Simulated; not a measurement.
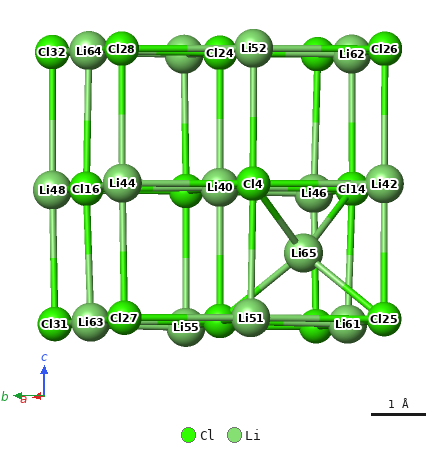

A defect cell of composition Cl$_{32}$Li$_{33}$, before the relaxation. A ball-and-stick model of the atoms within 5.0 Å of the atom that moves most (axes of the cell of the calculation (origin shifted)), seen from a free direction.

These are results of DFT, PBEsol, PAW, plane waves, not measurements.

(plane-wave cutoff 420 eV; k-point mesh 1 × 1 × 1; mesh shifted by (0.25, 0.25, 0.25); collinear spin; atoms relaxed in a fixed cell; force threshold 0.03 eV/Å; at most 80 steps)

```
CELL_PARAMETERS angstrom
10.13271 0.00000 0.00000
0.00000 10.13271 0.00000
0.00000 0.00000 10.13271
ATOMIC_POSITIONS crystal
Cl 0.25044 0.00117 0.00069
Cl 0.24885 0.00035 0.49853
Cl 0.25049 0.50152 0.00231
Cl 0.25198 0.49976 0.50131
Cl 0.74906 0.00090 0.00177
Cl 0.74899 0.00336 0.50170
Cl 0.74686 0.49837 0.00213
Cl 0.75018 0.49765 0.50012
Cl 0.99791 0.24911 0.00081
Cl 0.99716 0.25034 0.50291
Cl 0.00195 0.75045 0.99830
Cl 0.00337 0.74961 0.49848
Cl 0.50070 0.25092 0.99832
Cl 0.50030 0.24600 0.49958
Cl 0.49763 0.75274 0.99943
Cl 0.50001 0.75297 0.49633
Cl 0.00134 0.99828 0.25422
Cl 0.99821 0.99909 0.74821
Cl 0.99971 0.50044 0.24843
Cl 0.00127 0.50224 0.75041
Cl 0.50132 0.99780 0.25082
Cl 0.49613 0.00374 0.74765
Cl 0.49728 0.49868 0.25404
Cl 0.50095 0.49801 0.74880
Cl 0.24790 0.25109 0.25283
Cl 0.24997 0.24913 0.75150
Cl 0.24776 0.74616 0.25225
Cl 0.25024 0.75049 0.74860
Cl 0.75185 0.24965 0.25228
Cl 0.75142 0.24640 0.75397
Cl 0.74771 0.74843 0.25294
Cl 0.75217 0.75226 0.75474
Li 0.00289 0.99729 0.99596
Li 0.99997 0.00087 0.49852
Li 0.00011 0.50025 0.00070
Li 0.99817 0.50029 0.50039
Li 0.50144 0.99512 0.00078
Li 0.50148 0.00174 0.50292
Li 0.49786 0.49849 0.99880
Li 0.49888 0.49874 0.50052
Li 0.25015 0.25167 0.00126
Li 0.24926 0.25054 0.50251
Li 0.24887 0.74978 0.00101
Li 0.24685 0.75040 0.50034
Li 0.75042 0.24677 0.99885
Li 0.75177 0.25397 0.49728
Li 0.74914 0.75216 0.00017
Li 0.74918 0.75275 0.50010
Li 0.25175 0.99669 0.24807
Li 0.25215 0.00033 0.74831
Li 0.24967 0.50491 0.25380
Li 0.24805 0.49988 0.75071
Li 0.75002 0.99718 0.25239
Li 0.75102 0.99902 0.74925
Li 0.74867 0.49838 0.24844
Li 0.75228 0.50108 0.75235
Li 0.99717 0.24950 0.25006
Li 0.99680 0.25230 0.74971
Li 0.00123 0.75164 0.24941
Li 0.99629 0.74960 0.74939
Li 0.50100 0.25484 0.24985
Li 0.49724 0.24785 0.74793
Li 0.49900 0.74472 0.25024
Li 0.50135 0.74788 0.75137
Li 0.37237 0.37241 0.37700
```

Q: Where does the relaxation end?

A: The largest move is that of Li40, 1.20 Å along [1 1 1]. By element the largest moves are Li 1.20 Å, Cl 0.28 Å. The lattice vectors keep their values. Near-neighbour distances that change, for instance: Cl23–Li40 2.498 → 3.617 Å, Cl14–Li40 2.561 → 3.620 Å, Cl25–Li65 2.164 → 3.171 Å, Li42–Li65 2.168 → 2.885 Å. Near contacts open: Cl14–Li40 (2.56 → 3.62 Å), Cl23–Li40 (2.50 → 3.62 Å), Cl25–Li65 (2.16 → 3.17 Å), Cl4–Li40 (2.50 → 3.62 Å). Among the angles between lasting bonds that change: Cl8–Li40–Cl24 89.6° → 116.8°, Cl8–Li40–Cl16 90.0° → 116.2°, Cl16–Li40–Cl24 91.1° → 116.1°. The energy falls by 1.517 eV per cell of the calculation in 9 geometry steps. The largest force component goes from 0.81 to 0.0055 eV/Å.

Step by step:

```json
{"step": "0", "E − E(0), meV/atom": "0.00", "largest force component, eV/Å": "0.8051"}
{"step": "1", "E − E(0), meV/atom": "-10.87", "largest force component, eV/Å": "0.3985"}
{"step": "2", "E − E(0), meV/atom": "-16.42", "largest force component, eV/Å": "0.1866"}
{"step": "3", "E − E(0), meV/atom": "-19.34", "largest force component, eV/Å": "0.2311"}
{"step": "4", "E − E(0), meV/atom": "-20.98", "largest force component, eV/Å": "0.3141"}
{"step": "5", "E − E(0), meV/atom": "-21.64", "largest force component, eV/Å": "0.1543"}
{"step": "6", "E − E(0), meV/atom": "-22.70", "largest force component, eV/Å": "0.0806"}
{"step": "7", "E − E(0), meV/atom": "-23.22", "largest force component, eV/Å": "0.0415"}
{"step": "8", "E − E(0), meV/atom": "-23.24", "largest force component, eV/Å": "0.0432"}
{"step": "9", "E − E(0), meV/atom": "-23.34", "largest force component, eV/Å": "0.0055"}
```

The end point in the same view:

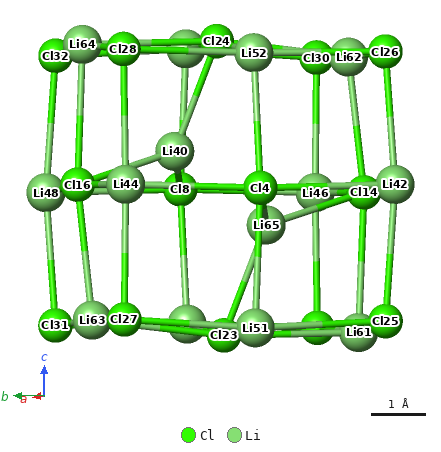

Cost: the PBEsol relaxation behind this (65 atoms in its input) took 14 s of wall time on one NVIDIA GB300 GPU, with 8 threads of Arm Neoverse V2. The command was `dft run in.yaml --threads 8 --pin off --max-ram 118750MiB --runs-dir r --events-out ev --progress --plain --backend cuda --devices 0,`. The host was shared, so the time is rough. The program was a development build.
